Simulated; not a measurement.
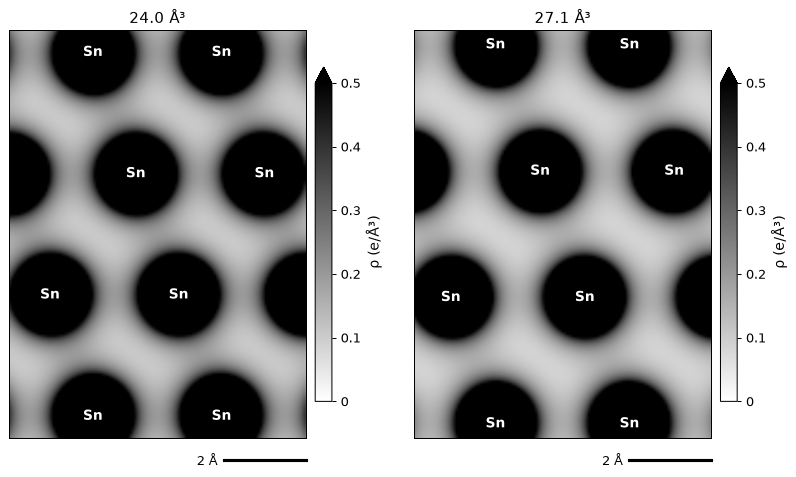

Sn. The valence pseudo-density of cells scaled evenly to different volumes (given per atom above each panel), on the (100) plane of each (indices in the axes of the cell below), at one length scale and on one colour scale.

A generated structure, not necessarily the stable one.

All numbers below come from DFT, PBEsol, plane waves (420 eV) with PAW, scalar-relativistic.

The density is the valence pseudo-density of a PAW calculation; it isn't the true density close to the nuclei.

The largest cell:

```
Sn
1.0
    -1.89242    1.89242    1.89242
     1.89242   -1.89242    1.89242
     1.89242    1.89242   -1.89242
Sn
1
Direct
  0.00000 0.00000 0.00000
```

| volume (Å³/atom) | Sn–Sn contact in the plane (Å) | ρ at its midpoint (e/Å³) | 
| --- | --- | --- |
| 23.98 | 3.147 | 0.198 | 
| 26.07 | 3.235 | ? | 
| 27.11 | 3.278 | 0.163 | 

Q: Estimate the missing row, and compare with the calculation.

A: Over the known rows ln ρ falls by 1.48 per Å of Sn–Sn distance (the line through the two), which gives 0.174 e/Å³ at 3.235 Å; the calculation gives 0.173 e/Å³.

Time and hardware: 3 timed runs behind this took 1.2 to 3 s of wall time each, on 2 threads of Arm Neoverse V1. The hosts were shared, so the times are rough. The program was a development build.
